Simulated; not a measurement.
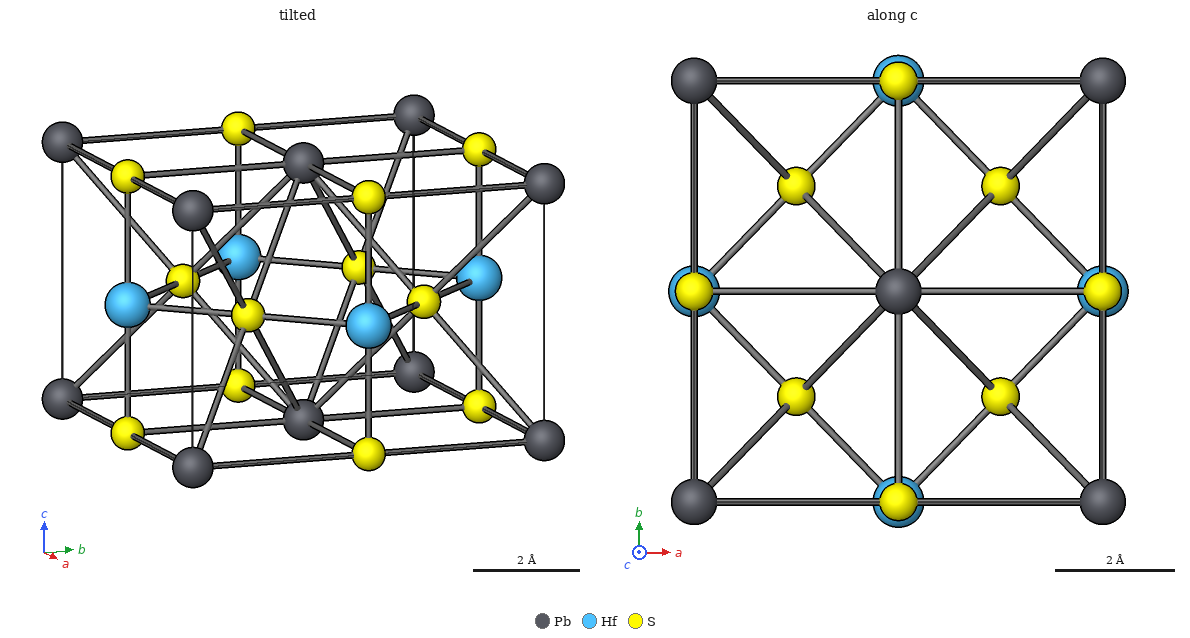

Ball-and-stick representation of a periodic structure, projected slightly off an axis and along the c axis. The wireframe shows the conventional unit cell.

HfPbS$_{3}$, space group Cmmm (No. 65), a = 6.894 Å, b = 7.104 Å, c = 4.949 Å, α = 90.00°, β = 90.00°, γ = 90.00°. It goes back to a structure type filled with these elements by a generator (whether the compound takes this form wasn't checked). The cell was then strained or its atoms displaced on purpose. It went into a calculation with the program.

This one geometry was computed with an electronic-structure code (DFT, plane waves, PAW) at three levels of theory: HSE06, r2SCAN and PBE. It was relaxed with r2SCAN and then strained.

How does the band gap change with the level of theory?

PBE: a gap of 0.61 eV, indirect; r2SCAN: a gap of 0.90 eV, indirect; HSE06: a gap of 1.28 eV, indirect.

Collect the results in a table.

| level | cutoff (eV) | k-mesh of the run's cell | gap (eV) | pressure (GPa) |
| --- | --- | --- | --- | --- |
| HSE06 | 420 | 4×4×4 | 1.28 | 0.0 |
| r2SCAN | 500 | 6×6×6 | 0.90 | 0.0 |
| PBE | 420 | 6×6×6 | 0.61 | 1.0 |

Gaps are taken on the k-mesh or band path of each run.

Wall time of the runs with 5 atoms in the input: PBE single point, 7.8 s; r2SCAN single point, 25 s; HSE06 single point, 3.4 min. They ran on 2 threads (processor not recorded). The times give a sense of scale, and aren't a controlled comparison. The program was a development build.
